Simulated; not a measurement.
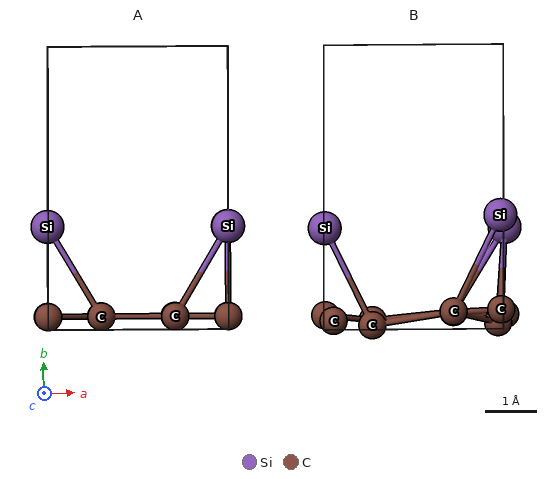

Two geometries of crystalline SiC₄ (a generated structure, set up in P1) (coarse preliminary run), drawn at one scale. One is the start of a relaxation, the other its converged end. The picture is a ball-and-stick view of the cell of the calculation, seen along the c axis.

The calculation used an electronic-structure code, DFT PBE, scalar-relativistic, plane waves, PAW. Settings: plane-wave cutoff 420 eV; k-point mesh 6 × 4 × 4; occupations gaussian; smearing width 0.2 eV; no spin polarisation; cell and atoms relaxed; force threshold 0.025 eV/Å; at most 60 steps.

Which geometry has the lower energy?

Answer. Structure A is the relaxed one. The atom that moves furthest relative to the cell is a Si atom (0.22 Å along [1 −3 1]). Largest moves by element: Si 0.22 Å, C 0.22 Å. Cell: a 3.537 → 3.546 Å (+0.2 %), b 5.599 → 5.569 Å (−0.5 %), c 7.247 → 7.087 Å (−2.2 %), α 90.0° → 90.1°, β 90.2° → 90.0°, γ 89.6° → 89.7°. Volume −2.5 %. Some distances before and after: C–Si 2.317 → 2.061 Å, C–Si 2.297 → 2.056 Å, C–Si 2.266 → 2.061 Å, C–Si 2.236 → 2.061 Å. Bond angles that change, for instance: C–C–C 156.9° → 135.0°, C–C–C 115.3° → 135.0°, C–C–C 116.4° → 135.0°. The space group, which depends on the tolerance, stays P1 (No. 1). The energy falls by 3.780 eV per cell of the calculation in 9 accepted moves (10 points after the start). The largest force component goes from 9.7 to 0.016 eV/Å. The pressure goes from −2.70 to −0.08 GPa. The SCF was repeated once at an unchanged geometry on a basis and grid sized afresh for the cell, which shifted the energy by 5.0 meV per cell of the calculation at most. The run took 4.7 min on 1 thread of Arm Neoverse V1 (shared host), peak memory 0.42 GiB.

Limits of the set-up: without a dispersion correction the spacing of layers or molecules that only dispersion holds together is unreliable.
